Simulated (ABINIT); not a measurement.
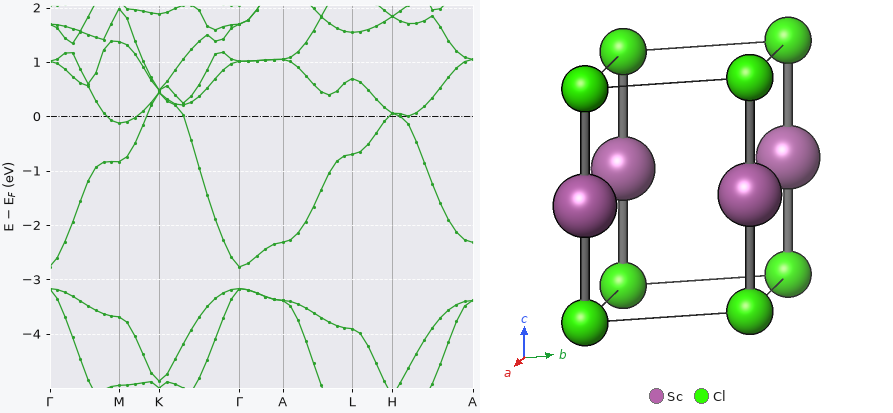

What does this figure show?

Band structure of ScCl, space group P6/mmm, 2 atoms in the cell, cell taken from the last step of an earlier PBE relaxation by this program, which needn't have reached its minimum (a = 3.519 Å, c = 4.887 Å (hexagonal axes)), beside the structure. Method: PBE, JTH PAW PBE v2.0, no spin polarisation, no spin-orbit coupling, 8×8×6 k mesh, 680 eV cutoff, Fermi-Dirac smearing of 0.05 eV (ABINIT 10.8.3 (patched build)). Energies are counted from the Fermi level. The path runs straight from each named point to the next.

A metal: bands cross the Fermi level along this path. At Γ the nearest levels lie 2.77 eV below and 1.01 eV above the Fermi level.

The cell was built by a generator and needn't be a form met in nature. Bands are joined in order of energy, so crossings between the computed points show as kinks or gaps.

Cost: the PBE band structure behind this (2 atoms in its input) needed 72 s of wall time on one thread of Arm Neoverse V2. Launch command: `abinit run.abi > log 2>&1`. The host was shared with other jobs, which can slow a run.
